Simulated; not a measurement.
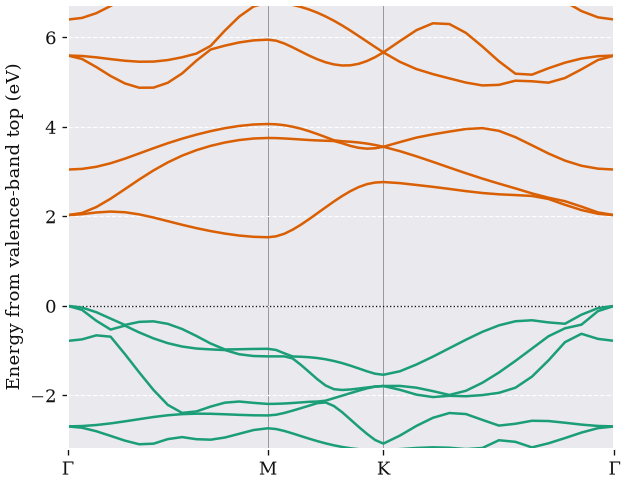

Band structure. Energies are counted from the top of the valence band.

### Which system does the plot belong to?
A. Ga (sheet), 2 atoms in the cell; PBE
B. TiSi (sheet), 2 atoms in the cell; PBE
C. ZrS2 (sheet), 3 atoms in the cell; r2SCAN
D. MgBr2 (sheet), 3 atoms in the cell; PBE

C. A semiconductor. The gap along this path is 1.53 eV and indirect, from the valence-band top at Γ to the conduction-band bottom at M; the smallest direct gap is 2.03 eV, at Γ. Two bands meet at the valence-band top at Γ: it is doubly degenerate (spin aside). The top valence band spans 1.5 eV and the lowest conduction band 1.2 eV.

Computed with an electronic-structure code: DFT r2SCAN, scalar-relativistic, plane waves, PAW, no spin polarisation, 12×12×1 k mesh, Gaussian smearing of 0.02 eV.

The structure is an invented one, so it need not be a known or stable phase.

Timing: 4 timed runs behind this (inputs of 2 to 3 atoms) took 36 to 95 s of wall time each, on one thread of various Arm Neoverse and Intel Xeon processors. The hosts were shared, so the times are rough. The program was a development build.
